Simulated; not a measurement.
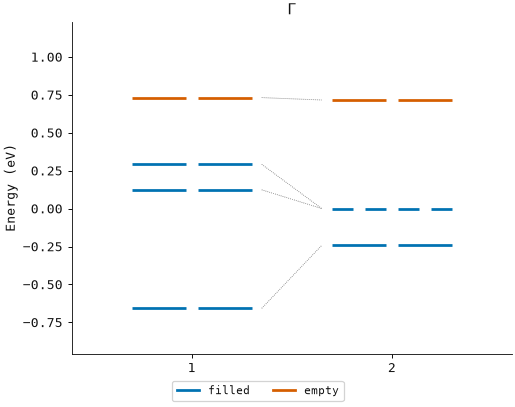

Levels at Γ, each bar one state with spin counted. Zero is the valence top without spin-orbit coupling, and the two sets are aligned on the mean of the six top valence states at Γ.

System: ZnCdTe₂ (ordered alloy on wurtzite lattice), space group P3m1 (No. 156), 4 atoms in the cell, relaxed with r2SCAN; a = 4.461 Å, c = 7.392 Å (hexagonal axes). Run without spin-orbit coupling: PBE, built-in PAW set, 6×6×4 k mesh, 420 eV cutoff, Fermi-Dirac smearing of 0.02 eV. Run with it: PBE, built-in PAW set, 6×6×4 k mesh, 420 eV cutoff, Fermi-Dirac smearing of 0.02 eV. Neither carries moments.

**Which column includes spin-orbit coupling?**

Column 1: it splits levels that are degenerate in column 2.

**How does spin-orbit coupling change the valence top at Γ?**

Without it a twofold level lies 0.242 eV above a single one. The coupling mixes them into three pairs, the lower two 0.168 and 0.949 eV under the top one.

**What happens to the direct gaps?**

The vertical gap goes from 0.72 to 0.44 eV at Γ.

**And the smallest gap over all k points computed?**

It narrows from 0.72 eV (valence top at Γ, conduction bottom at Γ) to 0.44 eV.

LDA, GGA and most meta-GGA functionals understate gaps. The cell was built by a generator and needn't be a form met in nature.

Cost: of two timed runs behind this (inputs of 4 atoms), the shorter took 17 s of wall time and the longer 48 s, on 2 threads of Arm Neoverse V1. Among them: PBE band structure, 17 s. Launch command: `dft run input.yaml --threads 2 --pin off --max-ram 2211MiB --backend cpu --events-out ev --progress --plain --runs-dir out`. The hosts were shared, and the program was a development build.
